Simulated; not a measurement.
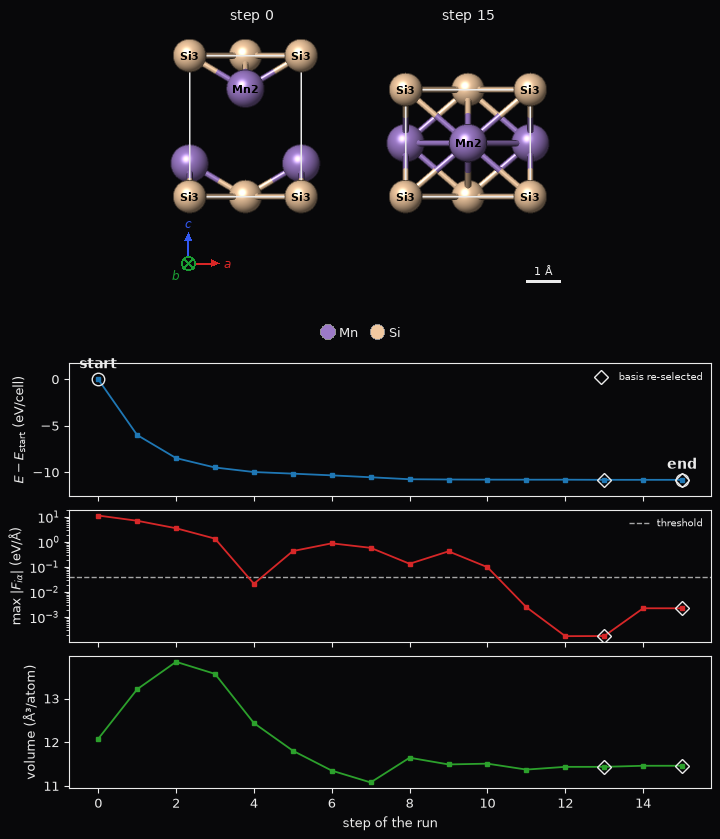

First and last geometry of a relaxation of crystalline MnSi (built on the litharge_129 type) (coarse preliminary run), with the history of the run. Style: ball-and-stick. Shown: the cell of the calculation, along the b axis.

Case: litharge type (P4/nmm, No. 129).

The calculation used DFT PBE, scalar-relativistic, plane waves, PAW.

The input:
```yaml
crystal:
  lattice:
    - [3.3689833746, 0.0, 0.0]
    - [0.0, 3.3689833746, 0.0]
    - [0.0, 0.0, 4.2570034489]
  atoms:
    - { symbol: Mn, position: [0.0, 0.5, 0.2351], spin: 1.13 }
    - { symbol: Mn, position: [0.5, 0.0, 0.7649], spin: 1.13 }
    - { symbol: Si, position: [0.0, 0.0, 0.0] }
    - { symbol: Si, position: [0.5, 0.5, 0.0] }
basis:
  ecutwfc: 420
kpoints:
  mp_grid: { grid: [6, 6, 4] }
hamiltonian:
  xc: pbe
scf:
  occupations: { method: gaussian, width: 0.1 }
  lower_state_search: "off"
output:
  forces: true
  stress: true
  eigenvalues: true
  populations: true
magnetization:
  spin_polarized: true
relax:
  adjacent_minimum: "off"
  f_tol: 0.04
  max_steps: 70
  cell: { stress_tol: 0.4 }
```

Command:
```bash
dft run input.yaml --threads 1 --pin off --max-ram 2560MiB --backend cpu --events-out ev --progress --plain --runs-dir out
```

Question: Did the run converge, and what did it change?

Answer: It converged. Over 13 accepted moves (15 points after the start) the energy falls by 10.798 eV per cell of the calculation. Largest force component: 12 eV/Å at the start, 0.0023 eV/Å at the end. Pressure: 96.64 GPa at the start and 0.11 GPa at the end. At 2 points the geometry stayed and the basis and grid were re-selected for the new cell (energy shift of 13.2 meV per cell of the calculation at most each time). The largest moves relative to the cell, 0.86 Å, are those of Mn1 and Mn2. Mn1 goes along +c. Si stays in place. The drawn cell changes as follows: a = b 3.369 → 3.767 Å (+11.8 %), c 4.257 → 3.231 Å (−24.1 %); the volume changes by −5.1 %. Some distances before and after: Mn1–Si3 3.666 → 2.482 Å, Mn1–Mn2 3.280 → 2.664 Å, Mn1–Si3 (another image) 1.959 → 2.481 Å, Si3–Si4 2.382 → 2.664 Å. New near contacts form: Mn1–Mn2 (3.28 → 2.66 Å), Mn1–Si3 (3.67 → 2.48 Å), Mn1–Si4 (3.67 → 2.48 Å), Mn2–Si3 (3.67 → 2.48 Å). Among the angles between lasting bonds that change: Si3–Mn1–Si3 118.6° → 98.8°, Si3–Mn1–Si4 74.9° → 64.9°. The space group (tolerance 0.01 Å) goes from P4/nmm (No. 129) to P4/mmm (No. 123).

The PBE cell relaxation behind this (4 atoms in its input) took 52 s of wall time on one thread of Intel Xeon 6975P-C (Granite Rapids), with a peak memory of 0.4 GiB. The host was shared, so the time is rough. The program was a development build.
